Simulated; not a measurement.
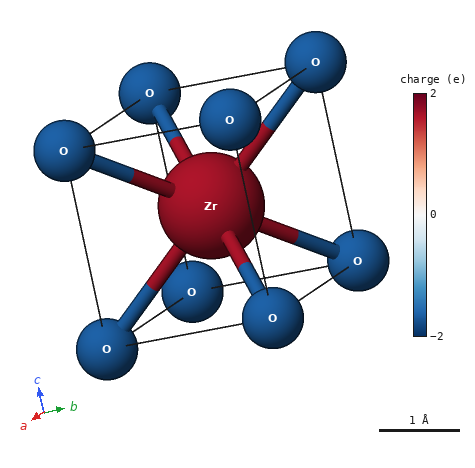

Drawn in the ball-and-stick manner and seen slightly off an axis. The simulation cell is drawn as a box. The atoms of this ZrO cell are coloured by their Bader charge.

Calculation details: unnamed code, DFT, PAW plane waves, HSE06; wavefunction cutoff 420 eV, a 4×4×4 k-point grid, Fermi-Dirac smearing of 0.1 eV, no spin polarisation. The pressure of the cell is -24 GPa.

### Which atoms are positive and which negative?

Most positive: Zr; most negative: O. Charges: about Zr +1.7 e; O -1.7 e.

What is drawn is a generated cell, made by putting these elements into a known structure type (the compound may or may not exist in this form); it hasn't been relaxed. An electronic-structure calculation with the program was run on it.

At this level of theory the cell isn't at rest (stretched, at -24 GPa), so its distances can differ from those at equilibrium, the more so the softer the solid.

The run behind this (2 atoms in its input) took 8 s (wall time) on 2 threads (processor not recorded). The program was a development build.
